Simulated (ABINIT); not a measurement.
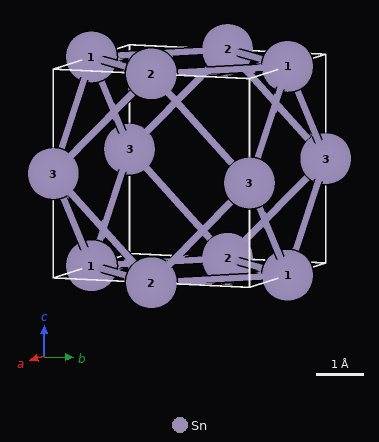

The structure as given in the input (ball-and-stick view of the cell of the calculation, seen slightly off an axis; atoms are numbered from 1 in the order of the input). An atom can appear more than once, as a periodic image. Near neighbours in the periodic cell (some may lie outside the picture): Sn has 8 Sn at 3.22 Å.

**Optical-spectrum calculation, with input and output: Sn (part 1 of 2)**

- system: Sn (Pm-3m, 3 atoms in the cell)
- method: Kohn-Sham DFT of a periodic cell, LDA, HGH LDA, no spin polarisation (ABINIT 10.8.3)

The structure was built on a prototype by a generator; it need not be a known phase.

The program's output
```
.Version 10.8.3 of ABINIT
 DATASET    1 : space group Pm -3 m (#221); Bravais cP (primitive cubic)
================================================================================
 Values of the parameters that define the memory need for DATASET  1.
     intxc =       0    ionmov =       0      iscf =       7    lmnmax =       6
     lnmax =       6     mgfft =      30  mpssoang =       3    mqgrid =    3001
     natom =       3  nloc_mem =       1    nspden =       1   nspinor =       1
    nsppol =       1      nsym =      48    n1xccc =       0    ntypat =       1
    occopt =       7   xclevel =       1
       mpw =        1613          nfft =       27000          nkpt =          35
================================================================================
================================================================================

 DATASET    2 : space group Pm -3 m (#221); Bravais cP (primitive cubic)
================================================================================
 Values of the parameters that define the memory need for DATASET  2.
     intxc =       0    ionmov =       0      iscf =      -3    lmnmax =       6
     lnmax =       6     mgfft =      30  mpssoang =       3    mqgrid =    3001
     natom =       3  nloc_mem =       1    nspden =       1   nspinor =       1
    nsppol =       1      nsym =      48    n1xccc =       0    ntypat =       1
    occopt =       7   xclevel =       1
       mpw =        1613          nfft =       27000          nkpt =          35
================================================================================
================================================================================

 DATASET    3 : space group Pm -3 m (#221); Bravais cP (primitive cubic)
================================================================================
 Values of the parameters that define the memory need for DATASET  3.
     intxc =       0    ionmov =       0      iscf =       7    lmnmax =       6
     lnmax =       6     mgfft =      30  mpssoang =       3    mqgrid =    3001
     natom =       3  nloc_mem =       1    nspden =       1   nspinor =       1
    nsppol =       1      nsym =      48    n1xccc =       0    ntypat =       1
    occopt =       7   xclevel =       1
       mpw =        1613          nfft =       27000          nkpt =          35
================================================================================
================================================================================

--------------------------------------------------------------------------------
------------- Echo of variables that govern the present computation ------------
--------------------------------------------------------------------------------
 -outvars: echo values of preprocessed input variables --------
            acell      1.0000000000E+00  1.0000000000E+00  1.0000000000E+00 Bohr
              amu      1.18710000E+02
             ecut      1.40000000E+01 Hartree
           getden1          0
           getden2          1
           getden3          0
           getwfk1          0
           getwfk2          0
           getwfk3          2
             iscf1          7
             iscf2         -3
             iscf3          7
              ixc           7
           jdtset        1    2    3
         kptrlatt       10    0    0      0   10    0      0    0   10
          kptrlen      8.61367404E+01
            natom           3
            nband1         10
            nband2         16
            nband3         12
           nbdbuf1          0
           nbdbuf2          4
           nbdbuf3          0
           ndtset           3
            ngfft          30      30      30
             nkpt          35
            nstep1         80
            nstep2        120
            nstep3         80
             nsym          48
           ntypat           1
           occopt           7
        optdriver1          0
        optdriver2          0
        optdriver3          8
           prtden1          1
           prtden2          0
           prtden3          1
        prtebands           0
           prteig           0
           prtevk1          0
           prtevk2          0
           prtevk3          1
            prtwf1          0
            prtwf2          1
            prtwf3          1
            rprim      8.6136740381E+00  0.0000000000E+00  0.0000000000E+00
                       0.0000000000E+00  8.6136740381E+00  0.0000000000E+00
                       0.0000000000E+00  0.0000000000E+00  8.6136740381E+00
           shiftk      5.00000000E-01  5.00000000E-01  5.00000000E-01
          spgroup         221
           tolvrs1     1.00000000E-12
           tolvrs2     0.00000000E+00
           tolvrs3     0.00000000E+00
           tolwfr1     0.00000000E+00
           tolwfr2     1.00000000E-12
           tolwfr3     0.00000000E+00
           tsmear      7.34986444E-03 Hartree
            typat      1  1  1
         wfk_task1          0
         wfk_task2          0
         wfk_task3          7
           xangst      2.2790800000E+00  0.0000000000E+00  0.0000000000E+00
                       0.0000000000E+00  2.2790800000E+00  0.0000000000E+00
                       0.0000000000E+00  0.0000000000E+00  2.2790800000E+00
            xcart      4.3068370190E+00  0.0000000000E+00  0.0000000000E+00
                       0.0000000000E+00  4.3068370190E+00  0.0000000000E+00
                       0.0000000000E+00  0.0000000000E+00  4.3068370190E+00
             xred      5.0000000000E-01  0.0000000000E+00  0.0000000000E+00
                       0.0000000000E+00  5.0000000000E-01  0.0000000000E+00
                       0.0000000000E+00  0.0000000000E+00  5.0000000000E-01
            znucl       50.00000

================================================================================

 chkinp: Checking input parameters for consistency, jdtset=   1.

 chkinp: Checking input parameters for consistency, jdtset=   2.

 chkinp: Checking input parameters for consistency, jdtset=   3.

================================================================================
== DATASET  1 ==================================================================

--- !DatasetInfo
iteration_state: {dtset: 1, }
dimensions: {natom: 3, nkpt: 35, mband: 10, nsppol: 1, nspinor: 1, nspden: 1, mpw: 1613, }
cutoff_energies: {ecut:  14.0, pawecutdg:  -1.0, }
electrons: {nelect:   1.20000000E+01, charge:   0.00000000E+00, occopt:   7.00000000E+00, tsmear:   7.34986444E-03, }
meta: {optdriver: 0, ionmov: 0, optcell: 0, iscf: 7, paral_kgb: 0, }
...

 Exchange-correlation functional for the present dataset will be:
  LDA: Perdew-Wang 92 LSD fit to Ceperley-Alder data - ixc=7
  J.P.Perdew and Y.Wang, PRB 45, 13244 (1992)

 Real(R)+Recip(G) space primitive vectors, cartesian coordinates (Bohr,Bohr^-1):
 R(1)=  8.6136740  0.0000000  0.0000000  G(1)=  0.1160945  0.0000000  0.0000000
 R(2)=  0.0000000  8.6136740  0.0000000  G(2)=  0.0000000  0.1160945  0.0000000
 R(3)=  0.0000000  0.0000000  8.6136740  G(3)=  0.0000000  0.0000000  0.1160945
 Unit cell volume ucvol=  6.3909482E+02 bohr^3
 Angles (23,13,12)=  9.00000000E+01  9.00000000E+01  9.00000000E+01 degrees

 getcut: wavevector=  0.0000  0.0000  0.0000  ngfft=  30  30  30
         ecut(hartree)=     14.000   => boxcut(ratio)=   2.06778

--- Pseudopotential description ------------------------------------------------
- pspini: atom type   1  psp file is ./Sn.hgh
  50.00000   4.00000     10605                znucl, zion, pspdat
    3    1    2    0      2001   0.00000      pspcod,pspxc,lmax,lloc,mmax,r2well

 pspatm : COMMENT -
  the projectors are not normalized,
  so that the KB energies are not consistent with
  definition in PRB44, 8503 (1991).
  However, this does not influence the results obtained hereafter.

   9.10100559E+02                                ecore*ucvol(ha*bohr**3)
--------------------------------------------------------------------------------

================================================================================

--- !BeginCycle
iteration_state: {dtset: 1, }
solver: {iscf: 7, nstep: 80, nline: 4, wfoptalg: 0, }
tolerances: {tolvrs: 1.00E-12, }
...

     iter   Etot(hartree)      deltaE(h)  residm     vres2
 ETOT  1  -10.682696870811    -1.068E+01 1.156E-02 8.045E+00
 ETOT  2  -10.690054284749    -7.357E-03 2.657E-03 5.136E-01
 ETOT  3  -10.690163331962    -1.090E-04 2.316E-04 4.165E-02
 ETOT  4  -10.690170925621    -7.594E-06 2.301E-04 1.837E-03
 ETOT  5  -10.690171249413    -3.238E-07 3.686E-05 3.946E-06
 ETOT  6  -10.690171250449    -1.037E-09 3.481E-05 8.728E-08
 ETOT  7  -10.690171250474    -2.487E-11 1.737E-05 1.086E-09
 ETOT  8  -10.690171250474    -3.197E-14 7.337E-06 7.616E-12
 ETOT  9  -10.690171250474    -1.741E-13 9.490E-06 6.797E-14

 At SCF step    9       vres2   =  6.80E-14 < tolvrs=  1.00E-12 =>converged.

 Cartesian components of stress tensor (hartree/bohr^3)
  sigma(1 1)=  1.28743521E-04  sigma(3 2)=  0.00000000E+00
  sigma(2 2)=  1.28743521E-04  sigma(3 1)=  0.00000000E+00
  sigma(3 3)=  1.28743521E-04  sigma(2 1)=  0.00000000E+00

--- !ResultsGS
iteration_state: {dtset: 1, }
comment   : Summary of ground state results
lattice_vectors:
- [  8.6136740,   0.0000000,   0.0000000, ]
- [  0.0000000,   8.6136740,   0.0000000, ]
- [  0.0000000,   0.0000000,   8.6136740, ]
lattice_lengths: [   8.61367,    8.61367,    8.61367, ]
lattice_angles: [ 90.000,  90.000,  90.000, ] # degrees, (23, 13, 12)
lattice_volume:   6.3909482E+02
convergence: {deltae: -1.741E-13, res2:  6.797E-14, residm:  9.490E-06, diffor: null, }
etotal    :  -1.06901713E+01
entropy   :   0.00000000E+00
fermie    :   4.96020566E-02
cartesian_stress_tensor: # hartree/bohr^3
- [  1.28743521E-04,   0.00000000E+00,   0.00000000E+00, ]
- [  0.00000000E+00,   1.28743521E-04,   0.00000000E+00, ]
- [  0.00000000E+00,   0.00000000E+00,   1.28743521E-04, ]
pressure_GPa:  -3.7878E+00
xred      :
- [  5.0000E-01,   0.0000E+00,   0.0000E+00, Sn]
- [  0.0000E+00,   5.0000E-01,   0.0000E+00, Sn]
- [  0.0000E+00,   0.0000E+00,   5.0000E-01, Sn]
cartesian_forces: # hartree/bohr
- [ -0.00000000E+00,  -0.00000000E+00,  -0.00000000E+00, ]
- [ -0.00000000E+00,  -0.00000000E+00,  -0.00000000E+00, ]
- [ -0.00000000E+00,  -0.00000000E+00,  -0.00000000E+00, ]
force_length_stats: {min:   0.00000000E+00, max:   0.00000000E+00, mean:   0.00000000E+00, }
...

 Integrated electronic density in atomic spheres:
 ------------------------------------------------
 Atom  Sphere_radius  Integrated_density
    1        2.00000          0.98491308
    2        2.00000          0.98491308
    3        2.00000          0.98491308
================================================================================

 ----iterations are completed or convergence reached----

 Mean square residual over all n,k,spin=   42.364E-09; max=  94.901E-07
 reduced coordinates (array xred) for    3 atoms
       0.500000000000      0.000000000000      0.000000000000
       0.000000000000      0.500000000000      0.000000000000
       0.000000000000      0.000000000000      0.500000000000
 rms dE/dt=  0.0000E+00; max dE/dt=  0.0000E+00; dE/dt below (all hartree)
    1       0.000000000000      0.000000000000      0.000000000000
    2       0.000000000000      0.000000000000      0.000000000000
    3       0.000000000000      0.000000000000      0.000000000000

 cartesian coordinates (angstrom) at end:
    1      2.27908000000000     0.00000000000000     0.00000000000000
    2      0.00000000000000     2.27908000000000     0.00000000000000
    3      0.00000000000000     0.00000000000000     2.27908000000000
```

The ABINIT run behind this (3 atoms in its input) needed 42 s of wall time on one thread of Arm Neoverse V1. The host was shared with other jobs, which can slow a run.
